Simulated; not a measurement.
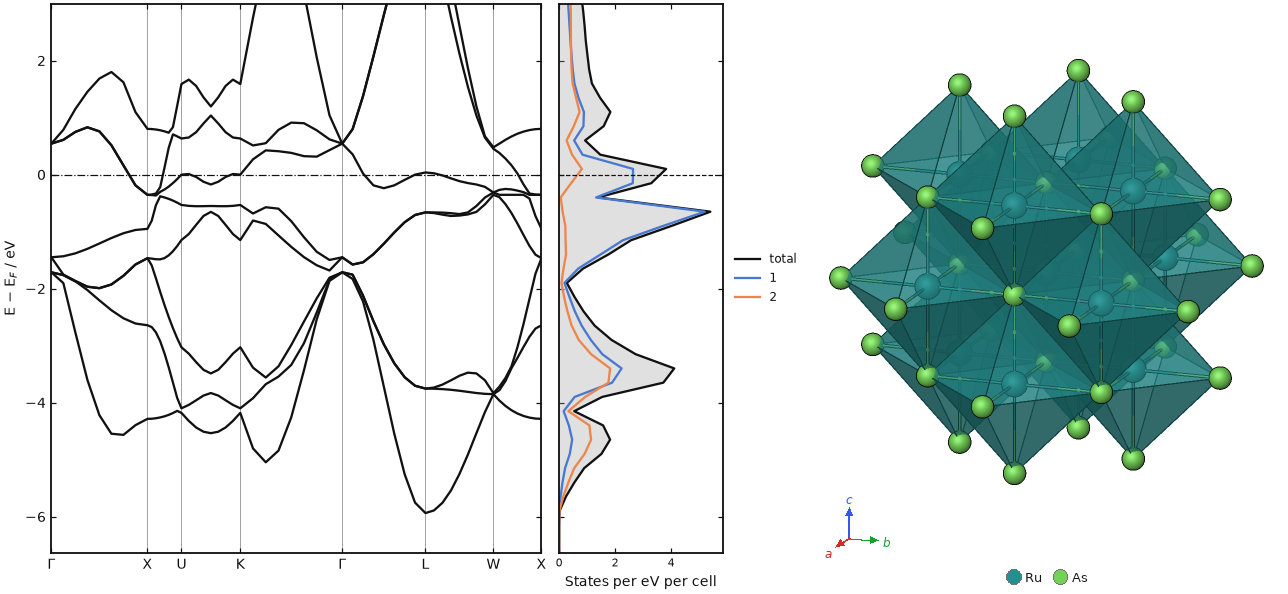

Band structure and density of states, beside the structure. Energies are counted from the Fermi level. The path runs straight from each named point to the next. The partial curves are projected on Löwdin-orthogonalised atomic shells.

Structure: AsRu, space group Fm-3m (No. 225), 2 atoms in the cell.

DFT with r2SCAN, PAW plane waves, no spin polarisation, 8×8×8 k mesh.

### Assign each number in the legend. The candidates: As 4p, Ru 4d.

1 is Ru 4d; 2 is As 4p.

### Is there a gap at the Fermi level?

A metal: 2 bands cross the Fermi level along this path.

The structure was built from a prototype or by substitution, so it need not be a known phase. The cell is at −21 GPa in this functional. The run has no spin polarisation, and a density of states this high at the Fermi level may favour a magnetic state.

Time and hardware: the run behind this (2 atoms in its input) needed 11 s on one thread (processor not recorded). The program was a development build.
